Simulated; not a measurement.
**Geometry relaxation, with input and output: AlN (part 2 of 2)**

Continued. System: AlN (P6₃mc, 4 atoms in the cell). Method: DFT, PBE, plane waves, PAW; cutoff 420 eV, 12×12×7 k-mesh, Fermi–Dirac smearing of 0.02 eV. The structure was built on a prototype by a generator; it need not be a known phase. The run did not end well.

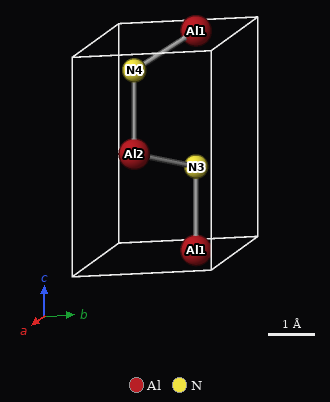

**Figure 1.** The geometry at step 3 of the log (ball-and-stick view of the cell of the calculation, seen slightly off an axis; atoms are numbered from 1 in the order of the input).

## The program's output, continued
```
relax step   6: F+E_penalty+E_count = -1848.50763330 eV  Δ(F+E_penalty+E_count) = +1.451e-4 eV  max|allowed force component| = 4.119e-4 eV/Å  Δτ_max = 0.0002 Å  P = +0.015 GPa  Ω = 42.578 Å³  energy of the carried Pulay correction = -2.725e-4 eV  (6 SCF iters, dr2 threshold 4.00e-7 eV, accepted)
iter 1 solved again at ethr=7.66e-9 eV; its pass at ethr=3.10e-3 eV (dr2=1.22e-6 eV) is discarded
SCF iter   1: F=—  HF=-1848.508157 eV  |F-HF|=—  |Δ(HF+E_count)|=         —  Δρ=1.38e-5  dr2=1.59e-8  ethr=7.66e-9  ⟨swp⟩=3.1  Hψ=59309  notcnv=0
preconditioner: auto → none  [insulator: Δε(μ)=4.035 eV  Ē_g=12.985 eV  σ=0.020 eV  W_gap=1.00  n_scr=2 (ndim 8)  ℏωp=22.8 eV  f_vac=0.000  D(μ)=0.00/eV (n_scr^D=0)  ε∞_Penn≈4.1]
SCF iter   2: F=—  HF=-1848.507908 eV  |F-HF|=—  |Δ(HF+E_count)|=   2.49e-4  Δρ=6.46e-6  dr2=3.75e-9  ethr=9.96e-11  ⟨swp⟩=3.0  Hψ=11802  notcnv=0
SCF iter   3: F=—  HF=-1848.507908 eV  |F-HF|=—  |Δ(HF+E_count)|=   5.84e-9  Δρ=3.26e-6  dr2=7.28e-10  ethr=2.34e-11  ⟨swp⟩=2.0  Hψ=9084  notcnv=0
iter 4 did not close the SCF: its close was put off for the readings that it lacked (scf_convergence_deferred on its scf_iter line)
SCF iter   4: F=-1848.507908 eV  HF=-1848.507908 eV  |F-HF|=1.14e-12  |Δ(HF+E_count)|=   2.33e-9  Δρ=2.05e-7  dr2=7.00e-12  ethr=4.55e-12  ⟨swp⟩=2.0  Hψ=10120  notcnv=0
iter 5 did not close the SCF: its close was put off for the readings that it lacked (scf_convergence_deferred on its scf_iter line)
SCF iter   5: F=-1848.507908 eV  HF=-1848.507908 eV  |F-HF|=2.27e-13  |Δ(HF+E_count)|=  1.36e-12  Δρ=7.24e-8  dr2=1.08e-12  ethr=1.00e-12  ⟨swp⟩=1.0  Hψ=6072  notcnv=0
iter 6 did not close the SCF: its close was put off for the readings that it lacked (scf_convergence_deferred on its scf_iter line)
SCF iter   6: F=-1848.507908 eV  HF=-1848.507908 eV  |F-HF|=2.27e-13  |Δ(HF+E_count)|=  4.55e-13  Δρ=2.74e-8  dr2=3.71e-13  ethr=1.00e-12  ⟨swp⟩=1.0  Hψ=6072  notcnv=0
iter 7 did not close the SCF: its close was put off for the readings that it lacked (scf_convergence_deferred on its scf_iter line)
SCF iter   7: F=-1848.507908 eV  HF=-1848.507908 eV  |F-HF|=0.00e0  |Δ(HF+E_count)|=    0.00e0  Δρ=1.23e-8  dr2=1.99e-14  ethr=1.00e-12  ⟨swp⟩=1.0  Hψ=6072  notcnv=0
SCF iter   8: F=-1848.507908 eV  HF=-1848.507908 eV  |F-HF|=2.27e-13  |Δ(HF+E_count)|=  2.27e-13  Δρ=2.89e-9  dr2=1.20e-15  ethr=1.00e-12  ⟨swp⟩=1.0  Hψ=14168  notcnv=0
SCF 7 converged in 8 iterations: F = -1848.507908 eV  dr2 = 1.20e-15
relax step   7: F+E_penalty+E_count = -1848.50790810 eV  Δ(F+E_penalty+E_count) = -2.748e-4 eV  max|allowed force component| = 4.115e-4 eV/Å  Δτ_max = 0.0000 Å  P = +0.020 GPa  Ω = 42.578 Å³  stress off target by 2.42e-2 GPa  SCF on the basis re-selected at this cell (its energy is not comparable with the rows above)  (8 SCF iters)
```

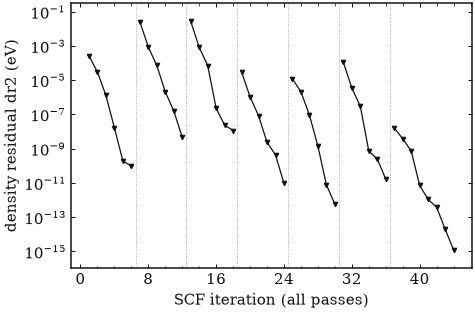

**Figure 2.** Convergence of the self-consistent field: density residual dr2 against the SCF iteration. The dotted lines part the SCF passes of the relaxation: geometry steps, rejected trials and re-solves on a re-selected basis. The 7 passes take 6 to 8 iterations each, 44 in all.

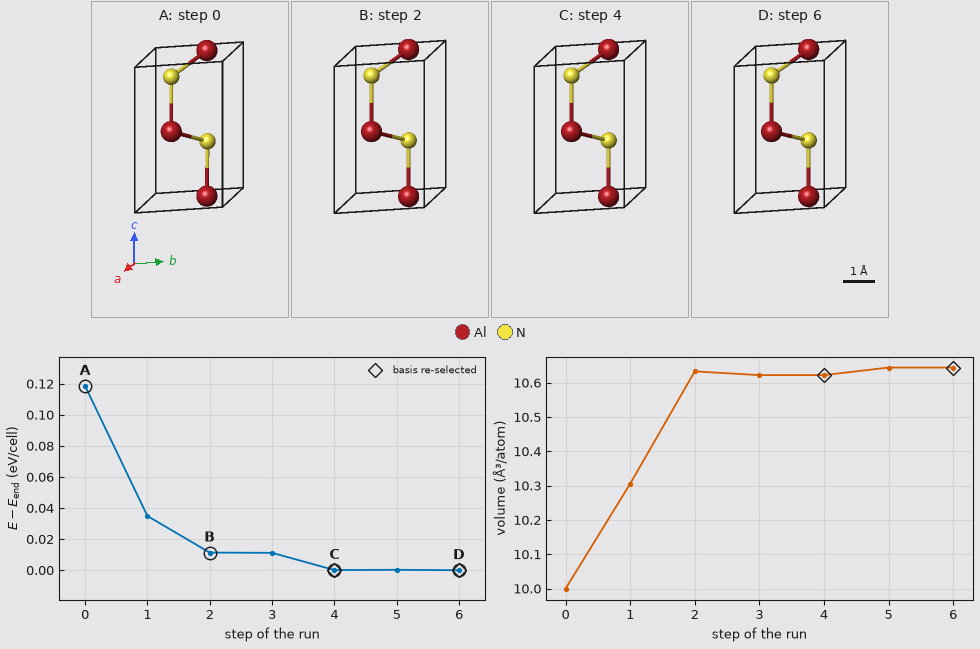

**Figure 3.** Frames of the relaxation (ball-and-stick view of the cell of the calculation, seen slightly off an axis) above the curves, on which the letters mark them (the first geometry is step 0 here and step 1 in the log).

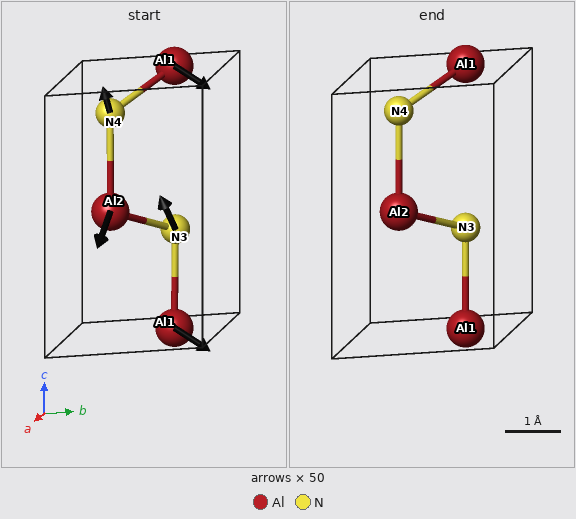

**Figure 4.** Before (left) and after (right) the relaxation, at one scale (ball-and-stick view of the cell of the calculation, seen slightly off an axis). The black arrows give the displacements (without the part carried along by the change of the cell), magnified 50 times. The run was cut off at its time limit before the program reported convergence, but its last step already meets the force threshold: the largest component is 0.00041 eV/Å against 0.005 eV/Å. The pressure is within 0.02 GPa of its target. The largest moves relative to the cell, 0.016 Å, are those of Al1 and Al2. By element the largest moves are Al 0.016 Å, N 0.015 Å. Cell: a = b 3.049 → 3.130 Å (+2.7 %), c 4.969 → 5.018 Å (+1.0 %). Volume +6.4 %. Among the contacts that change: Al1–N4 1.854 → 1.902 Å, Al2–N3 1.860 → 1.902 Å, Al1–N3 1.874 → 1.915 Å. The space group (tolerance 0.01 Å) goes from P1 (No. 1) to P6_3mc (No. 186). The energy falls by 0.118 eV per cell of the calculation in 4 geometry steps. The largest force component goes from 0.28 to 0.00041 eV/Å. Pressure: 13.89 GPa at the start and 0.02 GPa at the end. 1 further SCF at an unchanged geometry re-selected the plane-wave basis for the new cell. The energy change given includes the shifts at the re-selections in mid-walk, which come without any move. A last SCF at the same geometry on a re-selected plane-wave basis shifts the energy by −0.3 meV per cell of the calculation. (Atoms are counted from 1 in the order of the input.)

```
basis re-selected at this cell: Δ(F+E_penalty+E_count) = -2.748e-4 eV, ΔP = +0.005 GPa vs the last step (what re-selecting the basis moved, of the pressure what is left beyond the Pulay correction that the steps carried, after the strain that the cell walked since its last selection, with what the two solves' SCF thresholds leave and, on support functions, any second-order correction that the steps lacked; it is no measure of the basis error at this ecutwfc). This SCF's stress stands 2.42e-2 GPa from its target on what of the cell is left free (relax.cell.stress_tol is 5.00e-2 GPa) and its largest allowed force component is 4.11e-4 eV/Å (relax.f_tol is 5.00e-3 eV/Å): within both
WARN: the relaxation ended near the 12 symmetry operations of its rattled start. A stable structure does so, and so can a saddle point along a move or strain that wasn't checked. `relax.random_displacement` or `relax.escape_saddle: true` tries the moves, and a distorted `crystal.lattice` a strain
SCF converged after 8 iterations
Free energy (F): -1848.507908 eV
Harris-Foulkes:  -1848.507908 eV  (|F-HF|=2.27e-13)
Internal energy: -1848.507908 eV  (E = F + TS)
E sigma→0 (E₀):  -1848.507908 eV
Fermi energy:    8.967886 eV
--- Per-component energies (eV) ---
  E_band       = 27.863498
  E_kinetic    = 317.327145
  E_local      = -451.593384  (includes V_loc(G=0)·N_el)
  E_nonlocal   = 110.505735
  E_hartree    = 156.637379
  E_xc         = -203.251920
  E_vxc        = -215.382410  (∫ρ·V_xc dr)
  E_paw        = -1190.067850  (= ΣΔE_a)
  E_vpaw       = -46.268540  (= ΣTr[D̂ρ^β])
  E_aug_tail   = 0.000195  (compensation charges beyond the density's cutoff)
  E_ewald      = -588.065208
  E_smearing   = -0.000000  (= −TS)
  E_closure    = -0.000000  (closes the sum)
  Σ components = -1848.507908   (vs F -1848.507908, Δ=0.00e0)
--- Forces (eV/Å), atoms counted from 1 ---
  atom   1  Al     0.00000088    -0.00037678    -0.00016098
  atom   2  Al     0.00014167    -0.00001245    -0.00011720
  atom   3  N     -0.00015835    -0.00002220     0.00013409
  atom   4  N      0.00001580     0.00041150     0.00014652
  max |Σ_I F_I| component: 2.43e-6 eV/Å
--- Stress (GPa, compression-positive) ---
        0.022388      -0.000325       0.000182
       -0.000325       0.024155      -0.000498
        0.000182      -0.000498       0.014251
  P = ⅓ Tr σ = 0.0203 GPa (0.203 kbar)
--- Band table (eV; the first three rows and the last of 506) ---
  k-point 0: bands = ["-8.1116", "-6.0336", "1.0476", "6.1019", "6.1020", "6.7413", "6.7413", "6.9439", "10.9785", "13.4583", "17.3974", "17.9804"]
  k-point 1: bands = ["-8.0352", "-6.1821", "1.3146", "6.1316", "6.1317", "6.4868", "6.7081", "6.7082", "11.3612", "13.5080", "17.2661", "17.9553"]
  k-point 2: bands = ["-7.8121", "-6.5566", "2.0393", "5.4563", "6.2167", "6.2168", "6.6155", "6.6156", "12.1603", "13.5833", "17.0075", "17.9667"]
  k-point 505: bands = ["-5.9186", "-5.7656", "1.3348", "1.5841", "5.3088", "5.3606", "5.6600", "5.8046", "11.9713", "12.4550", "15.8840", "16.3842"]
--- Relaxed structure (5 steps of the walk, 5 accepted, 2 SCFs on fresh bases) ---
  F+E_penalty+E_count = -1848.50790810 eV   max|allowed force component| = 4.115e-4 eV/Å   (the final SCF, on the basis selected at the relaxed cell)
  cell:  # Å, volume = 42.5775 Å³
    - [3.130110890131616, -1.1662104669730192e-6, 1.1483768065872436e-8]
    - [-1.5650564550336987, 2.7107591980686894, -5.322049890168616e-9]
    - [1.8718541947123465e-8, 7.901958184043289e-10, 5.017990316899268]
  atoms:
    - { symbol: Al, position: [0.3339684937022864, 0.6679907800586452, -0.0021003329377686634] }
    - { symbol: Al, position: [0.6672999845342723, 0.3346552143124771, 0.497899361036904] }
    - { symbol: N, position: [0.33397054050149755, 0.6679890612307777, 0.37943325893782126] }
    - { symbol: N, position: [0.667296094533015, 0.33464684471042005, 0.8794331637284933] }
Error: SIGTERM received: cancelled by the caller after 7 completed ionic steps
```

## Trajectory as extended XYZ (Å, eV, eV/Å), 7 frames, from step=1 to step=7
```
4
Lattice="3.0487 0.0000 0.0000 -1.5243 2.6402 0.0000 0.0000 0.0000 4.9694" Properties=species:S:1:pos:R:3:forces:R:3 step=1 energy=-1848.38931 pressure_GPa=13.89
Al    0.0009    1.7504   -0.0021   -0.0007   0.2834  -0.0116
Al    1.5262    0.8889    2.4890   -0.0964  -0.0251  -0.2214
N    -0.0043    1.7684    1.8721    0.1057  -0.0145   0.1704
N     1.5256    0.8867    4.3606   -0.0085  -0.2438   0.0625
4
Lattice="3.0916 -0.0001 0.0002 -1.5459 2.6795 -0.0008 0.0004 -0.0012 4.9764" Properties=species:S:1:pos:R:3:forces:R:3 step=2 energy=-1848.47300 pressure_GPa=6.57
Al    0.0001    1.7823   -0.0076    0.0002   0.1858  -0.0472
Al    1.5477    0.8979    2.4833   -0.0664  -0.0095  -0.1218
N    -0.0026    1.7911    1.8827    0.0696  -0.0043   0.0983
N     1.5465    0.8994    4.3723   -0.0035  -0.1720   0.0707
4
Lattice="3.1295 0.0002 -0.0000 -1.5646 2.7094 0.0001 -0.0001 0.0002 5.0162" Properties=species:S:1:pos:R:3:forces:R:3 step=3 energy=-1848.49654 pressure_GPa=-0.20
Al    0.0000    1.8096   -0.0102   -0.0002   0.0055  -0.0071
Al    1.5648    0.9069    2.4978   -0.0023   0.0009  -0.0075
N    -0.0001    1.8099    1.9031    0.0021  -0.0013   0.0073
N     1.5647    0.9073    4.4112    0.0004  -0.0052   0.0074
4
Lattice="3.1275 0.0000 0.0000 -1.5638 2.7085 0.0000 0.0000 0.0000 5.0160" Properties=species:S:1:pos:R:3:forces:R:3 step=4 energy=-1848.49671 pressure_GPa=0.01
Al   -0.0001    1.8092   -0.0104    0.0000   0.0000  -0.0006
Al    1.5637    0.9064    2.4976    0.0000   0.0001  -0.0005
N    -0.0001    1.8092    1.9031    0.0000   0.0000   0.0007
N     1.5637    0.9064    4.4111    0.0000   0.0000   0.0004
4
Lattice="3.1275 0.0000 0.0000 -1.5638 2.7085 0.0000 0.0000 0.0000 5.0160" Properties=species:S:1:pos:R:3:forces:R:3 step=5 energy=-1848.50778 pressure_GPa=0.43
Al   -0.0001    1.8092   -0.0104    0.0000   0.0000  -0.0002
Al    1.5637    0.9064    2.4976    0.0000   0.0001  -0.0001
N    -0.0001    1.8092    1.9031    0.0000   0.0000   0.0003
N     1.5637    0.9064    4.4111    0.0000   0.0000   0.0000
4
Lattice="3.1301 -0.0000 0.0000 -1.5651 2.7108 0.0000 0.0000 0.0000 5.0180" Properties=species:S:1:pos:R:3:forces:R:3 step=6 energy=-1848.50763 pressure_GPa=0.02
Al   -0.0001    1.8108   -0.0105    0.0000  -0.0004  -0.0001
Al    1.5650    0.9072    2.4985    0.0001   0.0000  -0.0001
N    -0.0001    1.8108    1.9040   -0.0002   0.0000   0.0001
N     1.5650    0.9071    4.4130    0.0000   0.0004   0.0001
4
Lattice="3.1301 -0.0000 0.0000 -1.5651 2.7108 0.0000 0.0000 0.0000 5.0180" Properties=species:S:1:pos:R:3:forces:R:3 step=7 energy=-1848.50791 pressure_GPa=0.02
Al   -0.0001    1.8108   -0.0105    0.0000  -0.0004  -0.0002
Al    1.5650    0.9072    2.4985    0.0001   0.0000  -0.0001
N    -0.0001    1.8108    1.9040   -0.0002   0.0000   0.0001
N     1.5650    0.9071    4.4130    0.0000   0.0004   0.0001
```

The run was set up as follows.

## The input
```yaml
crystal:
  lattice:
    - [3.0486945782, 0.0, 0.0]
    - [-1.5243472891, 2.6402469531, 0.0]
    - [0.0, 0.0, 4.9693721624]
  atoms:
    - { symbol: Al, position: [0.3333333333, 0.6666666667, 0.0] }
    - { symbol: Al, position: [0.6666666667, 0.3333333333, 0.5] }
    - { symbol: "N", position: [0.3333333333, 0.6666666667, 0.376] }
    - { symbol: "N", position: [0.6666666667, 0.3333333333, 0.876] }
  symmetry: { detect: false }
kpoints:
  mp_grid: { grid: [12, 12, 7] }
scf:
  occupations: { method: fermi_dirac, width: 0.02 }
  lower_state_search: full
hamiltonian:
  xc: pbe
  pseudopotentials: { kind: paw }
output:
  forces: true
  stress: true
relax:
  f_tol: 0.005
  max_steps: 40
  cell: {}
```

Command:
```bash
dft run input.yaml --threads 1 --pin off --max-ram 3584MiB --backend cpu --events-out ev --progress --plain --runs-dir out
```

## Outcome

```tsv
quantity	value
outcome	stopped at the time limit
space group (tolerance 0.01 Å)	P6₃mc (186)
electrons treated	16
free energy	−1848.5079 eV
Fermi energy	8.968 eV
gap on the k-point mesh	4.03 eV
pressure	0.02 GPa
final volume	42.58 Å³
largest force (length of the vector) at the end	under 0.001 eV/Å
final cell	a = 3.130 Å, b = 3.130 Å, c = 5.018 Å, α = 90.00°, β = 90.00°, γ = 120.00°
hardware	1 thread of AMD EPYC (Zen 3), 32 GiB of memory available, shared host
wall time	2.3 min
peak memory	0.67 GiB
```

## Diagnosis

Settings noted for this run: crystal.symmetry = {"detect": false}, scf.lower_state_search = "full". The run was cut off by its time limit, so the output is incomplete. Notes on the run: no lower state was ruled out; cancelled by the caller after 7 completed ionic steps.
